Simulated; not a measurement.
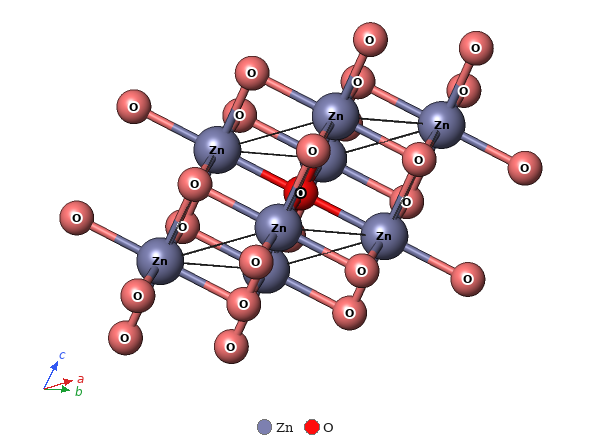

Ball-and-stick model, viewed from a general direction. The edges of the simulation cell are marked. The bonded neighbours beyond the faces are included, in fainter colours.

Full input:
```yaml
crystal:
  lattice:
    - [-0.0354205886, 2.0983498077, 2.0983498077]
    - [2.0983498077, -0.0354205886, 2.0983498077]
    - [2.0983498077, 2.0983498077, -0.0354205886]
  atoms:
    - { symbol: Zn, position: [0.0, 0.0, 0.0] }
    - { symbol: O, position: [0.5, 0.5, 0.5] }
kpoints:
  mp_grid: { grid: [10, 10, 10] }
  band_path:
    path:
      - [0.0, 0.0, 0.0]
      - [0.5, 0.0, 0.5]
      - [0.625, 0.25, 0.625]
      - [0.375, 0.375, 0.75]
      - [0.5, 0.5, 0.5]
      - [0.5, 0.25, 0.75]
    npoints: 1
hamiltonian:
  xc: pbe
scf:
  occupations: { method: fermi_dirac, width: 0.02 }
  n_extra_bands: 4
output:
  forces: true
  stress: true
  eigenvalues: true
```

The calculation used an electronic-structure code, DFT, PBE, plane waves, PAW, with plane waves to 420 eV, 10×10×10 k-mesh, Fermi-Dirac smearing of 0.02 eV, no spin polarisation.

Classify it as metallic or gapped, with the value.

Answer. A semiconductor at this level, with a gap of 1.05 eV, indirect; the smallest direct gap is 2.43 eV.

Would the cell expand or shrink if it could?

Answer. The computed pressure is 13.3 GPa (compressed: it would expand).

The initial geometry was a structure type filled with these elements by a generator (whether the compound takes this form wasn't checked). The cell was then strained or its atoms displaced on purpose. An electronic-structure calculation with the program was run on it.

At this level of theory the cell isn't at rest (compressed, at 13 GPa), so its distances can differ from those at equilibrium, the more so the softer the solid.

The PBE single point behind this (2 atoms in its input) took 0.84 s of wall time on 4 threads (processor not recorded). The program was a development build.
